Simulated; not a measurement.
System: Ti, space group Fd-3m (No. 227).

The given structure:
```
CELL_PARAMETERS angstrom
0.00000 2.89479 2.89479
2.89479 0.00000 2.89479
2.89479 2.89479 0.00000
ATOMIC_POSITIONS crystal
Ti 0.12500 0.12500 0.12500
Ti 0.87500 0.87500 0.87500
```

Calculation: plane-wave DFT, scalar-relativistic PAW made under PBE with cores redone for the functional, no dispersion; the given relaxed cell is scaled uniformly, energy at zero smearing counts from the unscaled cell, pressure at the given Fermi-Dirac smearing is positive in compression. Level: revPBE, no spin polarisation.

- wave cutoff: 420 eV
- smearing width: 0.1 eV
- k mesh: 11×11×11

V(given) is 24.26 Å³/atom; the printed pressures vanish at a volume slightly off the minimum of the energy fit, as a finite basis (Pulay stress) and smearing make them.

What does the calculation give for the energy change per atom and pressure against V/V(given)? The V/V(given) takes the values 0.88, 0.92, 0.96, 1.00, 1.04, 1.08, 1.12.

A third-order Birch–Murnaghan fit gives V0 = 23.78 Å³/atom, B0 = 30.4 GPa and B′ = 4.6. The energy change per atom is 28.04 meV at V/V(given) 0.88 and 34.99 meV at 1.12; the lowest computed point is at V/V(given) 1.00 (0.00 meV), and no other minimum shows. The pressure falls from 4.41 GPa at V/V(given) 0.88 to −2.40 GPa at 1.12, and changes sign near 1.00.

| V/V(given) | energy change per atom (meV) | pressure (GPa) |
| --- | --- | --- |
| 0.88 | 28.04 | 4.41 |
| 0.92 | 8.98 | 2.70 |
| 0.96 | 0.11 | 1.22 |
| 1.00 | 0.00 | 0.01 |
| 1.04 | 6.78 | −0.97 |
| 1.08 | 18.84 | −1.76 |
| 1.12 | 34.99 | −2.40 |

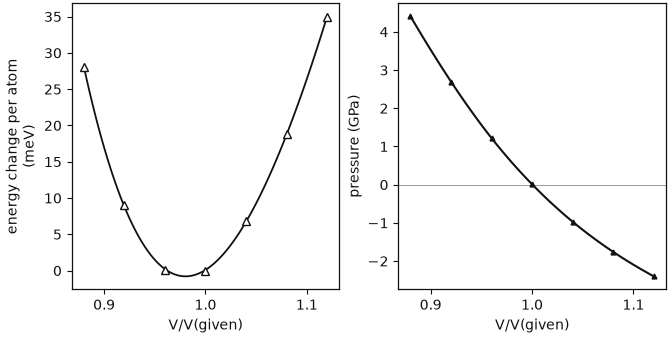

Time and hardware: 7 timed runs behind this (revPBE equation of state; inputs of 2 atoms) took 0.95 to 1.7 s of wall time each (median 1 s), on 2 threads of Arm Neoverse V2. Launch command: `dft run input.yaml --threads 2 --pin off --max-ram 5120MiB --backend cpu --events-out ev --progress --plain --runs-dir out`. The hosts were shared with other jobs. The program was a development build.
